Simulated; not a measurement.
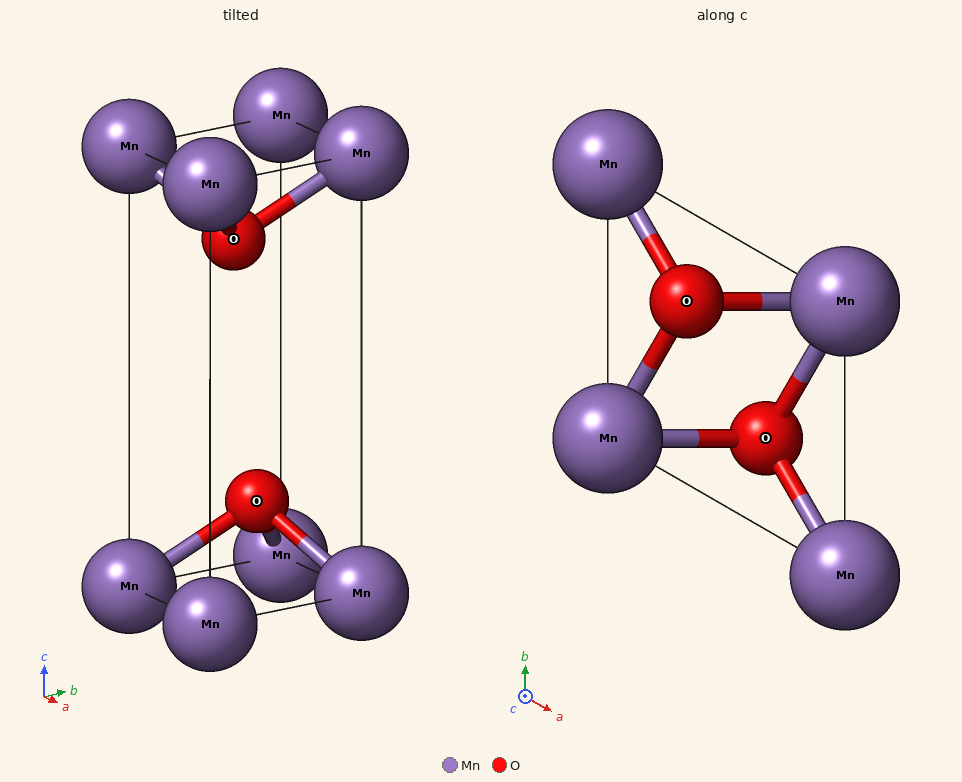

The structure above is drawn in ball-and-stick style and viewed slightly off an axis and along the c axis. The box is the conventional unit cell; atoms on or close to its faces, edges and corners are drawn wherever they repeat.

MnO₂, cadmium iodide (CdI₂, 1T) type, space group P-3m1 (No. 164), a = 2.877 Å, b = 2.877 Å, c = 5.446 Å, α = 90.00°, β = 90.00°, γ = 120.00°. Provenance: a structure type filled with these elements by a generator (whether the compound takes this form wasn't checked). Earlier steps of the study, as a rule a relaxation of our own, may have changed the cell and positions, so they can lie some per cent off the listed ones. It went into a calculation with the program.

This one geometry was computed with an electronic-structure code (DFT, plane waves, PAW) at six levels of theory: PBE, PBE with spin-orbit coupling, PBEsol, LDA, HSE06 and r2SCAN.

> Which level gives the highest pressure at this volume, and what does that say about its equilibrium volume?

Highest: PBE (0.0 GPa) and PBE with spin-orbit coupling (0.0 GPa), which points to the largest equilibrium volume. Lowest, with the smallest volume: LDA (-10.7 GPa). Levels within 0.5 GPa of each other can't be told apart.

> How does the band gap change with the level of theory?

LDA: a gap of 0.63 eV on the k-mesh; PBEsol: a gap of 0.91 eV on the k-mesh; PBE with spin-orbit coupling: a gap of 1.02 eV on the k-mesh; PBE: a gap of 1.02 eV on the k-mesh; r2SCAN: a gap of 2.13 eV on the k-mesh; HSE06: a gap of 3.63 eV on the k-mesh.

> Collect the results in a table.

| level | cutoff (eV) | k-mesh of the run's cell | gap (eV) | pressure (GPa) | absolute moment (μB/atom) |
| --- | --- | --- | --- | --- | --- |
| PBE | 420 | 14×14×6 | 1.02 | 0.0 | 1.02 |
| PBE with spin-orbit coupling | 420 | 14×14×6 | 1.02 | 0.0 | 1.01 |
| PBEsol | 420 | 14×14×6 | 0.91 | -5.4 | 1.02 |
| LDA | 420 | 14×14×6 | 0.63 | -10.7 | 1.01 |
| HSE06 | 420 | 8×8×4 | 3.63 | -6.3 | 1.10 |
| r2SCAN | 500 | 14×14×6 | 2.13 | -4.3 | 1.04 |

Gaps are taken on the k-mesh, the band path or extra points of each run.

Wall times with 3 atoms in the input: PBEsol single point, 6.9 s; PBE single point, 7.8 s; LDA single point, 8.2 s; r2SCAN single point, 21 s; PBE single point with spin-orbit coupling, 58 s; HSE06 single point, 66 s. They ran on 2 threads of Arm Neoverse V2. Launch command: `dft run input.yaml --threads 2 --pin off --max-ram 2662MiB --backend cpu --events-out ev --progress --plain --runs-dir out`. The times give a sense of scale, and aren't a controlled comparison. The hosts were shared with other jobs. The program was a development build.
